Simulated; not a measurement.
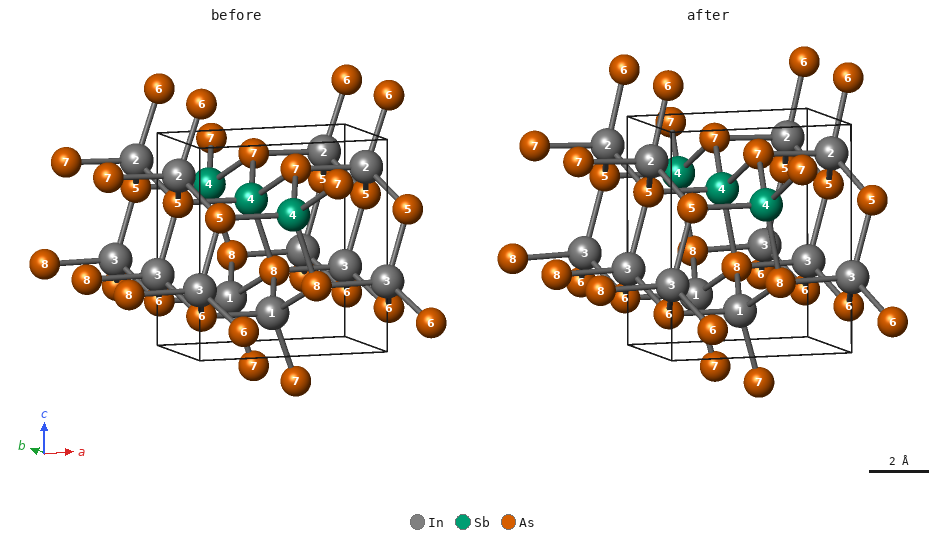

The structure of solid In₃SbAs₄ (built on the Al3GaN4-6 type type) before (left) and after (right) a relaxation, at one scale.

The picture is a ball-and-stick view of the cell of the calculation, repeated 1 × 2 × 1 with one cell outlined, seen slightly off an axis.

These are results of DFT, PBEsol, plane waves, PAW, not measurements.

The input:
```yaml
crystal:
  lattice:
    - [6.87702981, 0.0, 0.0]
    - [0.0, 4.2665812, 0.0]
    - [-0.00458128, 0.0, 7.38687081]
  atoms:
    - { symbol: In, position: [0.50009873, 0.5, 0.16728039] }
    - { symbol: In, position: [0.00076357, 0.5, 0.83496431] }
    - { symbol: In, position: [0.00088655, 0.0, 0.3315828] }
    - { symbol: Sb, position: [0.49971489, 0.0, 0.66616374] }
    - { symbol: As, position: [0.11013543, 0.0, 0.66629554] }
    - { symbol: As, position: [0.12258652, 0.5, 0.16717386] }
    - { symbol: As, position: [0.62590355, 0.5, 0.84127752] }
    - { symbol: As, position: [0.62350976, 0.0, 0.32526284] }
kpoints:
  mp_grid: { grid: [4, 6, 4] }
hamiltonian:
  xc: pbesol
scf:
  occupations: { method: fermi_dirac, width: 0.03 }
relax:
  f_tol: 0.01
  cell: {}
  max_steps: 120
```

Run as
```bash
dft run input.yaml --threads 4 --pin off --max-ram 4608MiB --backend cpu --events-out ev --progress --plain --runs-dir out
```

**Describe what moved and what it gained.**

The run was cut off at its time limit before it had confirmed the relaxation, so the last structure need not be the relaxed one. The atom that moves furthest relative to the cell is Sb4 (0.18 Å along +a). By element the largest moves are Sb 0.18 Å, As 0.14 Å, In 0.08 Å. The volume changes by +7.3 %, with a 6.877 → 6.601 Å (−4.0 %), b 4.267 → 4.435 Å (+3.9 %), c 7.387 → 7.945 Å (+7.6 %), β 90.0° → 90.4°. Near-neighbour distances that change, for instance: In3–As5 2.584 → 2.742 Å, Sb4–As8 2.659 → 2.785 Å, In2–As5 2.583 → 2.707 Å, In2–As7 2.578 → 2.675 Å. Bond angles that change, for instance: As7–Sb4–As8 111.0° → 119.6°, In2–As7–Sb4 108.6° → 100.1°, In3–As8–Sb4 107.7° → 99.2°. The space group stays Pm (No. 6). After 11 accepted moves (14 points after the start) the energy has fallen by 43.0 meV per atom. Largest force component: 0.31 eV/Å at the start, 0.023 eV/Å at the end. Pressure: 5.31 GPa at the start and 0.01 GPa at the end. The line search rejected the trial steps at points 6, 9, 11 of the run, counted from 0. Cost: 5.8 min on 4 threads of Intel(R) Xeon(R) Processor @ 2.50GHz (Skylake/Cascade Lake), with other jobs on the host, peak memory 0.94 GiB.
